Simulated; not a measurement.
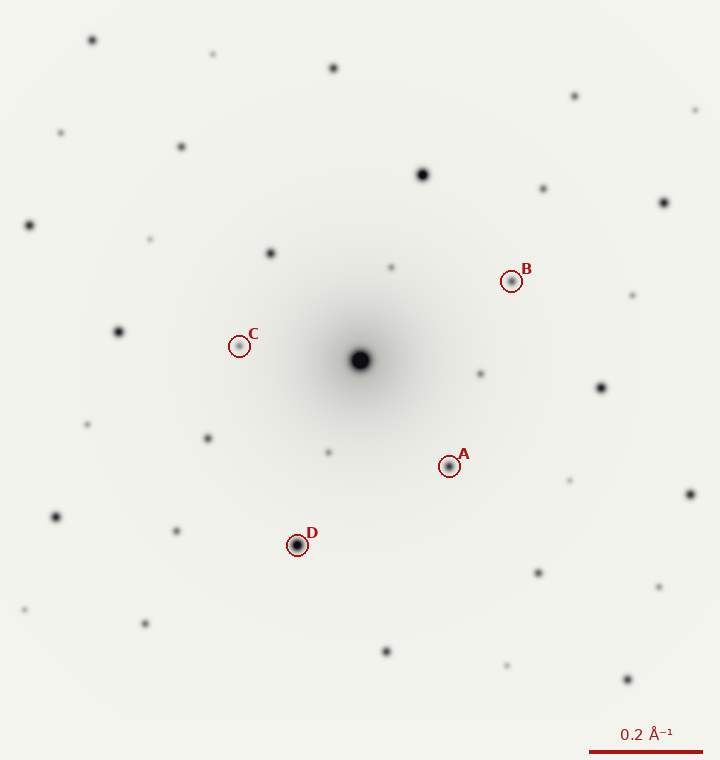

The pattern is a kinematic simulation for 200 kV electrons (no multiple scattering; isotropic B = 0.8 Å²). The zone axis points towards the electron source and the pattern is seen from the source side.

Crystal: LiCdBO₃, space group P-1 (No. 2), a = 5.38 Å, b = 5.41 Å, c = 6.32 Å, α = 89.28°, β = 68.12°, γ = 60.71°. Structure: the end point of a relaxation (final pressure about -7.4 GPa) with the program, DFT, PAW plane waves, r2scan; the starting structure was generated, so it need not be a known form of this composition.

Spot A is indexed 0 -1 1 and spot B 0 -1 -1.

Question: Give hkl for C, D.

Answer: C = −(1/2)A − (1/2)B = 0 1 0 (d = 4.614 Å). D = A − B = 0 0 2 (d = 2.866 Å).

Question: Which zone axis is this?

Answer: The cross product of A and B is parallel to [100]; every spot obeys hu + kv + lw = 0.

The run behind this (12 atoms in its input) needed 3.7 min (wall time) on 2 threads of Arm Neoverse V1, with a peak memory of 0.83 GiB. The host was shared with other jobs. The program was a development build.
